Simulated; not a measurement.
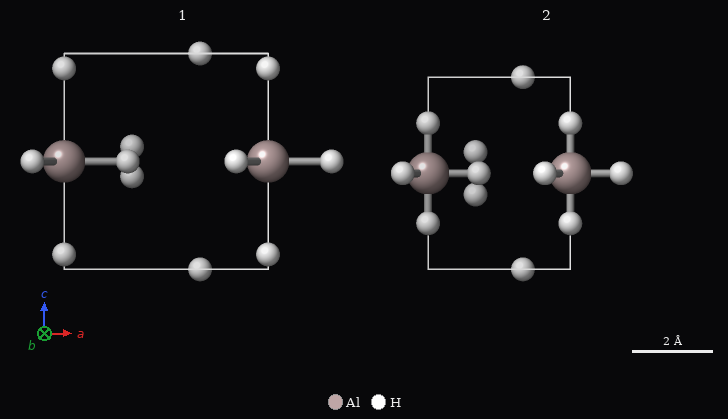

Two geometries of a crystal of AlH8 (a generated structure, set up in P-6m2) (coarse preliminary run), drawn at one scale. One is the start of a relaxation, the other its converged end. A ball-and-stick model of the cell of the calculation, seen along the b axis.

All numbers below come from DFT PBE, scalar-relativistic, plane waves, PAW. Settings: plane-wave cutoff 420 eV; k-point mesh 6 × 6 × 4; occupations gaussian; smearing width 0.1 eV; no spin polarisation; cell and atoms relaxed; force threshold 0.04 eV/Å; at most 70 steps.

### Which of the two is the end point?

Structure 1 is the relaxed one. Over 20 accepted moves (27 points after the start) the energy falls by 1224 meV per atom. The largest force component goes from 9.2 to 0.003 eV/Å. The pressure goes from 41.63 to 0.15 GPa. The line search rejected the trial steps at points 6, 17, 20, 22 of the run, counted from 0. The SCF was repeated 3 times at an unchanged geometry on a basis and grid sized afresh for the cell, which shifted the energy by 28.5 meV per atom at most. The largest moves relative to the cell, 0.93 Å, are those of H atoms. Al stays in place. Cell: a = b 4.128 → 5.919 Å (+43.4 %), c 4.830 → 5.426 Å (+12.3 %). Volume +131.0 %. Among the contacts that change: H–H 2.314 → 0.749 Å, Al–H 1.258 → 2.338 Å, Al–H 1.275 → 1.599 Å, H–H 1.069 → 0.748 Å. New near contacts form: H–H (1.07 → 0.75 Å), H–H (2.31 → 0.75 Å). Near contacts open: Al–H (1.26 → 2.34 Å). The space group stays P-6m2 (No. 187).

The PBE cell relaxation behind this (9 atoms in its input) took 98 s of wall time on one thread of Intel Xeon Platinum 8259CL (Skylake/Cascade Lake), with a peak memory of 0.45 GiB. The command was `dft run input.yaml --threads 1 --pin off --max-ram 2048MiB --backend cpu --events-out ev --progress --plain --runs-dir out`. The host was shared with other jobs. The program was a development build.
